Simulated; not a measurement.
System: LaSb, space group Fm-3m (No. 225) (cell built by us, not taken from a database).

Starting cell:
```
CELL_PARAMETERS angstrom
0.00000 3.27451 3.27451
3.27451 0.00000 3.27451
3.27451 3.27451 0.00000
ATOMIC_POSITIONS crystal
La 0.50000 0.50000 0.50000
Sb 0.00000 0.00000 0.00000
```

Computed with an electronic-structure code: plane-wave density functional theory, PAW datasets, Gaussian smearing 0.05 eV: equation of state, the given cell scaled in volume with shape and atoms relaxed at each volume (as far as symmetry leaves them free); third-order Birch-Murnaghan fit. Level: PBE, no spin polarisation.

- PAW set: soft_2
- wave cutoff: 420 eV
- k mesh: 10×10×10
- symmetry use: detected

V(given) is 35.11 Å³/atom.

Describe the result: the energy above the given cell and pressure against V/V(given). The V/V(given) takes the values 0.945, 0.960, 0.980, 1.000, 1.020, 1.040, 1.070, 1.100.

A third-order Birch–Murnaghan fit gives V0 = 35.11 Å³/atom, B0 = 52 GPa and B′ = 4.4. The energy above the given cell is 19.04 meV/atom at V/V(given) 0.945 and 48.17 meV/atom at 1.100; the lowest computed point is at V/V(given) 1.000 (0.00 meV/atom), in a single well. The pressure falls from 3.318 GPa at V/V(given) 0.945 to −4.051 GPa at 1.100, and changes sign near 1.000. The solid is metallic at every point.

| V/V(given) | energy above the given cell (meV/atom) | pressure (GPa) |
| --- | --- | --- |
| 0.945 | 19.04 | 3.318 |
| 0.960 | 9.80 | 2.318 |
| 0.980 | 2.36 | 1.098 |
| 1.000 | 0.00 | −0.002 |
| 1.020 | 2.23 | −0.990 |
| 1.040 | 8.56 | −1.876 |
| 1.070 | 24.80 | −3.044 |
| 1.100 | 48.17 | −4.051 |

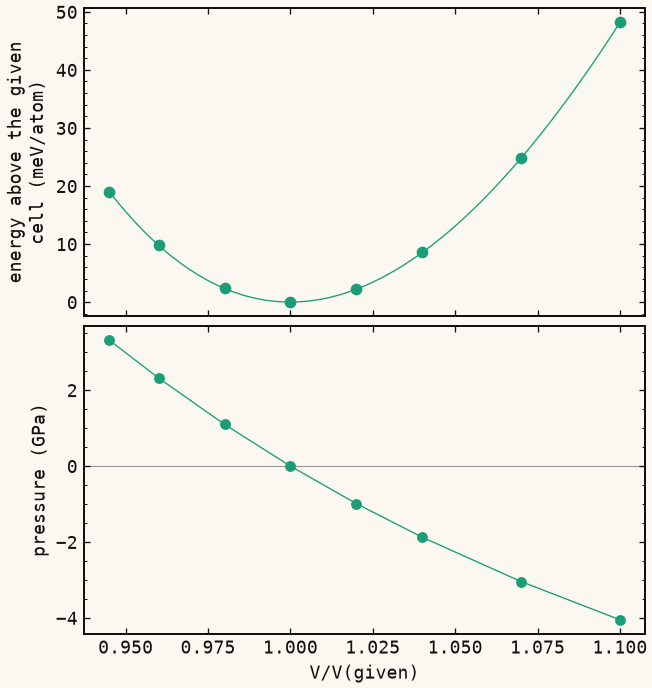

Run times: 8 of the runs behind this (PBE single point; inputs of 2 atoms) took 3.2 to 20 s of wall time each (median 4.4 s), on 2 threads of Arm Neoverse N1. Launch command: `dft run input.yaml --threads 2 --pin off --max-ram 3072MiB --backend cpu --events-out ev --progress --plain --runs-dir out`. The hosts were shared, so the times are rough. The program was a development build.
